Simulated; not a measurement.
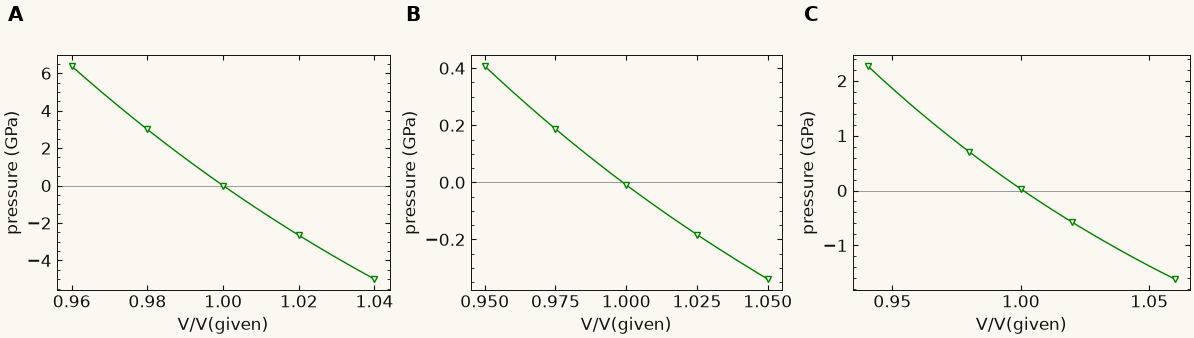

Each panel shows the pressure against V/V(given) for one of these solids: Ba, Pm-3m (No. 221), 61.6 Å³/atom; BaTe, Pm-3m (No. 221), 38.2 Å³/atom; Cu, Fm-3m (No. 225), 12.0 Å³/atom.

How it was computed, with an electronic-structure code: periodic Kohn-Sham DFT of a crystal at fixed atoms, scaled to the stated factor times the given cell; pressure positive in compression, energy less spherical unpolarised free atoms. Level: PBE.

Match the panels to the solids.

Answer. A is Cu (pressure from −5.0 GPa to 6.4 GPa); B is Ba (pressure from −0.339 GPa to 0.407 GPa); C is BaTe (pressure from −1.614 GPa to 2.266 GPa).

For Ba, limits of the calculation: no spin-orbit coupling on heavy atoms; small gap, it may come from the mesh.

For BaTe, limits of the calculation: no spin-orbit coupling on heavy atoms.

Time and hardware: 15 timed runs behind this needed 2.8 to 15 s of wall time each (median 5 s), on one thread of AMD EPYC 7R43 (Zen 3) or Arm Neoverse V1. The hosts were shared, and the program was a development build.
